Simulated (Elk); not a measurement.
## Ni: density-of-states calculation (part 2 of 2)

Continued. System: Ni (Fm-3m, 4 atoms in the cell). Method: DFT, PBE, all-electron APW+lo, core hole, Dirac cores, scalar-relativistic bands, spin-polarised (Elk 11.2.3 (patched build)); R·Gmax 7, 7×7×7 k-mesh, collinear spins. The structure was built on a prototype by a generator; it need not be a known phase. It belongs to a series of runs on one base structure; here: hole of 0.75 electron in 2p3/2 of atom 1 (Ni).

Geometry of the input (Å; fractional positions):
```
3.5194  0.0000  0.0000
0.0000  3.5194  0.0000
0.0000  0.0000  3.5194
Ni 0.0000  0.0000  0.0000
Ni 0.5000  0.5000  0.0000
Ni 0.5000  0.0000  0.5000
Ni 0.0000  0.5000  0.5000
```

## INFO.OUT, continued
```
Charges :
 core                        :    47.25000000
 valence                     :    64.75000000
 interstitial                :    4.133553125
 muffin-tins (core leakage)
  species : 1 (Ni_h1)
   atom 1                    :    27.00789558     (  0.5986594081E-03)
  species : 2 (Ni)
   atom 1                    :    26.95285043     (  0.6842131603E-03)
   atom 2                    :    26.95285043     (  0.6842131603E-03)
   atom 3                    :    26.95285043     (  0.6842131603E-03)
 total in muffin-tins        :    107.8664469
 total calculated charge     :    111.9966683
 total charge                :    112.0000000
 error                       :   0.3331669421E-02

Moments :
 interstitial                :   0.8056661814E-01
 muffin-tins
  species : 1 (Ni_h1)
   atom 1                    :  -0.3745710204E-01
  species : 2 (Ni)
   atom 1                    :  -0.4900840776
   atom 2                    :  -0.4900840776
   atom 3                    :  -0.4900840776
 total in muffin-tins        :   -1.507709335
 total moment                :   -1.427142717

RMS change in Kohn-Sham potential (target) :   0.4434091356E-06 (  0.1000000000E-05)
Absolute change in total energy (target)   :   0.6273753570E-05 (  0.1000000000E-04)

Convergence targets achieved

┌──────────────────┐
│ Loop number : 25 │
└──────────────────┘

Energies :
 Fermi                       :     0.28648450891219
 sum of occupied eigenvalues :     -3482.5858383079
 electron kinetic            :      6157.2512924449
 core electron kinetic       :      5505.3990989931
 Coulomb                     :     -11964.094203311
 Coulomb potential           :     -9310.9965658368
 nuclear-nuclear             :     -1080.9473344229
 electron-nuclear            :     -12497.630003319
 Hartree                     :      1614.4831344312
 Madelung                    :     -7308.5959203927
 xc potential                :     -328.82226372525
 xc effective B-field        :    -0.18300405949871E-01
 external B-field            :      0.0000000000000
 exchange                    :     -247.77505802956
 correlation                 :     -5.3667682931939
 electron entropic           :    -0.45700386014524E-02
 total energy                :     -6059.9893072276
 (external B-field energy excluded from total)

Charges :
 core                        :    47.25000000
 valence                     :    64.75000000
 interstitial                :    4.133552979
 muffin-tins (core leakage)
  species : 1 (Ni_h1)
   atom 1                    :    27.00789605     (  0.5986593580E-03)
  species : 2 (Ni)
   atom 1                    :    26.95285032     (  0.6842131974E-03)
   atom 2                    :    26.95285032     (  0.6842131974E-03)
   atom 3                    :    26.95285032     (  0.6842131974E-03)
 total in muffin-tins        :    107.8664470
 total calculated charge     :    111.9966683
 total charge                :    112.0000000
 error                       :   0.3331669039E-02

Moments :
 interstitial                :   0.8056478227E-01
 muffin-tins
  species : 1 (Ni_h1)
   atom 1                    :  -0.3745666587E-01
  species : 2 (Ni)
   atom 1                    :  -0.4900735623
   atom 2                    :  -0.4900735623
   atom 3                    :  -0.4900735623
 total in muffin-tins        :   -1.507677353
 total moment                :   -1.427112570

┌──────────────────────────────┐
│ Self-consistent loop stopped │
└──────────────────────────────┘

Warning : core states of species 1 leak from the muffin-tin :   0.5986593580E-03

Warning : core states of species 2 leak from the muffin-tin :   0.6842131974E-03

Wrote STATE.OUT
```

## File EVALCORE.OUT
```
Species :    1 (Ni_h1), atom :    1
 n =  1, l =  0, k =  1 :   -303.1933329
 n =  2, l =  0, k =  1 :   -36.45998518
 n =  2, l =  1, k =  1 :   -32.04025885
 n =  2, l =  1, k =  2 :   -31.38058635
 n =  3, l =  0, k =  1 :   -3.566100452

Species :    2 (Ni), atom :    1
 n =  1, l =  0, k =  1 :   -301.1460942
 n =  2, l =  0, k =  1 :   -35.48663424
 n =  2, l =  1, k =  1 :   -30.87903868
 n =  2, l =  1, k =  2 :   -30.23643650
 n =  3, l =  0, k =  1 :   -3.498635176

Species :    2 (Ni), atom :    2
 n =  1, l =  0, k =  1 :   -301.1460942
 n =  2, l =  0, k =  1 :   -35.48663424
 n =  2, l =  1, k =  1 :   -30.87903868
 n =  2, l =  1, k =  2 :   -30.23643650
 n =  3, l =  0, k =  1 :   -3.498635176

Species :    2 (Ni), atom :    3
 n =  1, l =  0, k =  1 :   -301.1460942
 n =  2, l =  0, k =  1 :   -35.48663424
 n =  2, l =  1, k =  1 :   -30.87903868
 n =  2, l =  1, k =  2 :   -30.23643650
 n =  3, l =  0, k =  1 :   -3.498635176
```

## File LINENGY.OUT
```
Species : 1 (Ni_h1), atom : 1
 APW functions :
  l = 0, energy derivative = 0 :   0.1500000000
  l = 1, energy derivative = 0 :   0.1500000000
  l = 2, energy derivative = 0 :   0.1500000000
  l = 3, energy derivative = 0 :   0.1500000000
  l = 4, energy derivative = 0 :   0.1500000000
  l = 5, energy derivative = 0 :   0.1500000000
  l = 6, energy derivative = 0 :   0.1500000000
  l = 7, energy derivative = 0 :   0.1500000000
  l = 8, energy derivative = 0 :   0.1500000000
 local-orbital functions :
  l.o. = 1, l = 0, energy derivative = 0 :   0.1500000000
  l.o. = 1, l = 0, energy derivative = 1 :   0.1500000000
  l.o. = 2, l = 1, energy derivative = 0 :   0.1500000000
  l.o. = 2, l = 1, energy derivative = 1 :   0.1500000000
  l.o. = 3, l = 2, energy derivative = 0 :   0.1500000000
  l.o. = 3, l = 2, energy derivative = 1 :   0.1500000000
  l.o. = 4, l = 1, energy derivative = 0 :   0.1500000000
  l.o. = 4, l = 1, energy derivative = 0 :   -2.112237282
  l.o. = 5, l = 2, energy derivative = 0 :   0.1500000000
  l.o. = 5, l = 2, energy derivative = 0 :   0.2233297427
  l.o. = 6, l = 2, energy derivative = 0 :   0.1500000000
  l.o. = 6, l = 2, energy derivative = 1 :   0.1500000000
  l.o. = 6, l = 2, energy derivative = 2 :   0.1500000000

Species : 2 (Ni), atom : 1
 APW functions :
  l = 0, energy derivative = 0 :   0.1500000000
  l = 1, energy derivative = 0 :   0.1500000000
  l = 2, energy derivative = 0 :   0.1500000000
  l = 3, energy derivative = 0 :   0.1500000000
  l = 4, energy derivative = 0 :   0.1500000000
  l = 5, energy derivative = 0 :   0.1500000000
  l = 6, energy derivative = 0 :   0.1500000000
  l = 7, energy derivative = 0 :   0.1500000000
  l = 8, energy derivative = 0 :   0.1500000000
 local-orbital functions :
  l.o. = 1, l = 0, energy derivative = 0 :   0.1500000000
  l.o. = 1, l = 0, energy derivative = 1 :   0.1500000000
  l.o. = 2, l = 1, energy derivative = 0 :   0.1500000000
  l.o. = 2, l = 1, energy derivative = 1 :   0.1500000000
  l.o. = 3, l = 2, energy derivative = 0 :   0.1500000000
  l.o. = 3, l = 2, energy derivative = 1 :   0.1500000000
  l.o. = 4, l = 1, energy derivative = 0 :   0.1500000000
  l.o. = 4, l = 1, energy derivative = 0 :   -2.043151726
  l.o. = 5, l = 2, energy derivative = 0 :   0.1500000000
  l.o. = 5, l = 2, energy derivative = 0 :   0.2582412072
  l.o. = 6, l = 2, energy derivative = 0 :   0.1500000000
  l.o. = 6, l = 2, energy derivative = 1 :   0.1500000000
  l.o. = 6, l = 2, energy derivative = 2 :   0.1500000000

Species : 2 (Ni), atom : 2
 APW functions :
  l = 0, energy derivative = 0 :   0.1500000000
  l = 1, energy derivative = 0 :   0.1500000000
  l = 2, energy derivative = 0 :   0.1500000000
  l = 3, energy derivative = 0 :   0.1500000000
  l = 4, energy derivative = 0 :   0.1500000000
  l = 5, energy derivative = 0 :   0.1500000000
  l = 6, energy derivative = 0 :   0.1500000000
  l = 7, energy derivative = 0 :   0.1500000000
  l = 8, energy derivative = 0 :   0.1500000000
 local-orbital functions :
  l.o. = 1, l = 0, energy derivative = 0 :   0.1500000000
  l.o. = 1, l = 0, energy derivative = 1 :   0.1500000000
  l.o. = 2, l = 1, energy derivative = 0 :   0.1500000000
  l.o. = 2, l = 1, energy derivative = 1 :   0.1500000000
  l.o. = 3, l = 2, energy derivative = 0 :   0.1500000000
  l.o. = 3, l = 2, energy derivative = 1 :   0.1500000000
  l.o. = 4, l = 1, energy derivative = 0 :   0.1500000000
  l.o. = 4, l = 1, energy derivative = 0 :   -2.043151726
  l.o. = 5, l = 2, energy derivative = 0 :   0.1500000000
  l.o. = 5, l = 2, energy derivative = 0 :   0.2582412072
  l.o. = 6, l = 2, energy derivative = 0 :   0.1500000000
  l.o. = 6, l = 2, energy derivative = 1 :   0.1500000000
  l.o. = 6, l = 2, energy derivative = 2 :   0.1500000000

Species : 2 (Ni), atom : 3
 APW functions :
  l = 0, energy derivative = 0 :   0.1500000000
  l = 1, energy derivative = 0 :   0.1500000000
  l = 2, energy derivative = 0 :   0.1500000000
  l = 3, energy derivative = 0 :   0.1500000000
  l = 4, energy derivative = 0 :   0.1500000000
  l = 5, energy derivative = 0 :   0.1500000000
  l = 6, energy derivative = 0 :   0.1500000000
  l = 7, energy derivative = 0 :   0.1500000000
  l = 8, energy derivative = 0 :   0.1500000000
 local-orbital functions :
  l.o. = 1, l = 0, energy derivative = 0 :   0.1500000000
  l.o. = 1, l = 0, energy derivative = 1 :   0.1500000000
  l.o. = 2, l = 1, energy derivative = 0 :   0.1500000000
  l.o. = 2, l = 1, energy derivative = 1 :   0.1500000000
  l.o. = 3, l = 2, energy derivative = 0 :   0.1500000000
  l.o. = 3, l = 2, energy derivative = 1 :   0.1500000000
  l.o. = 4, l = 1, energy derivative = 0 :   0.1500000000
  l.o. = 4, l = 1, energy derivative = 0 :   -2.043151726
  l.o. = 5, l = 2, energy derivative = 0 :   0.1500000000
  l.o. = 5, l = 2, energy derivative = 0 :   0.2582412072
  l.o. = 6, l = 2, energy derivative = 0 :   0.1500000000
  l.o. = 6, l = 2, energy derivative = 1 :   0.1500000000
  l.o. = 6, l = 2, energy derivative = 2 :   0.1500000000
```

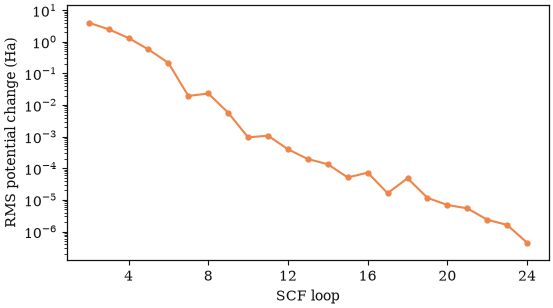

Fig. 1: Convergence of the self-consistent field: RMS potential change against the SCF loop. The residual comes down, with one marked jump up, by a factor of about 3, at step 18.

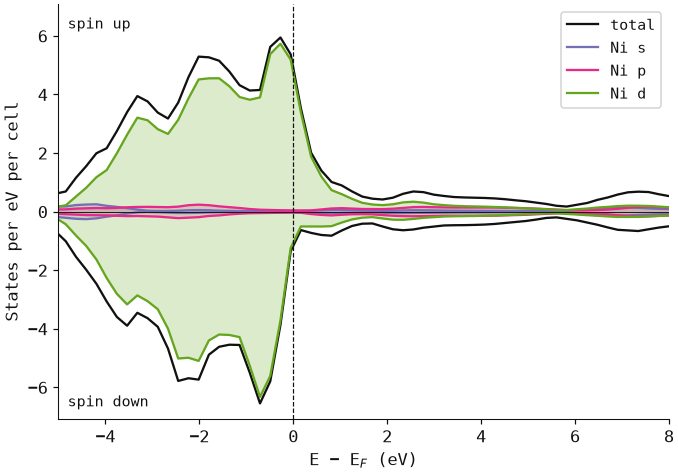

Fig. 2: Density of states (resolved by atom and angular momentum inside the muffin-tin spheres), with energies from the Fermi level.

## Summary

```csv
quantity,value
outcome,converged
space group (tolerance 0.01 Å),Fm-3m (225)
total energy,−6059.989307 hartree
Fermi energy,0.286485 hartree
hardware,"1 thread of Arm Neoverse V1, 24 GiB of memory available, shared host"
wall time,2.6 min
peak memory,0.12 GiB
```

## Remarks

The electronic state found may not be the lowest one. Warnings of the run: core states of species 1 leak from the muffin-tin; core states of species 2 leak from the muffin-tin.
